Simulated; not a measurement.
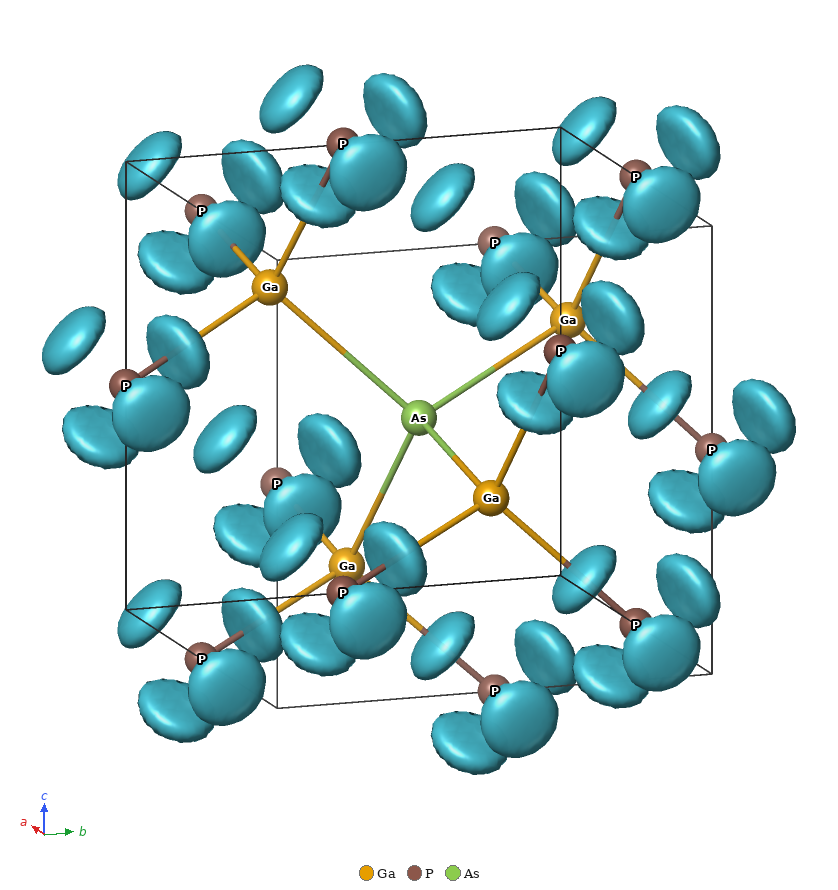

The picture shows: Ga₄AsP₃. Isosurface of the electron localisation function at 0.85 (cyan), seen at an oblique angle. Core shells and regions of very low density are left out. Sticks mark near contacts.

Space group P-43m; a structure generated by program, which may or may not match a known phase.

All numbers below come from an electronic-structure code, DFT PBE, scalar-relativistic, plane waves, PAW.

Q: Identify the bonds, lone pairs and shells in this picture.

A: The ELF exceeds this value in twelve lobes of the valence shell of P pointing towards Ga (polar bonds), counted in one cell of 8 atoms. Any copies at cell faces, edges or corners count once.

Values along some short contacts:
Ga–P (2.40 Å): the ELF peaks at about 0.90 in the valence shell of P, 0.9 Å from its nucleus, and is about 0.75 at the midpoint. Ga–As (2.45 Å): the ELF peaks at about 0.80 between the atoms: a covalent bond.

Q: Does the calculation give a band gap?

A: It is gapped, with a Kohn–Sham gap of 1.2 eV on the k-point mesh (the band edges may lie off the mesh, which would make the gap smaller).

The PBE cell relaxation behind this (8 atoms in its input) took 81 s of wall time on one thread of Intel Xeon at 2.7 GHz, with a peak memory of 0.5 GiB. The command was `dft run input.yaml --threads 1 --pin off --max-ram 2560MiB --backend cpu --events-out ev --progress --plain --runs-dir out`. The host was shared, so the time is rough. The program was a development build.
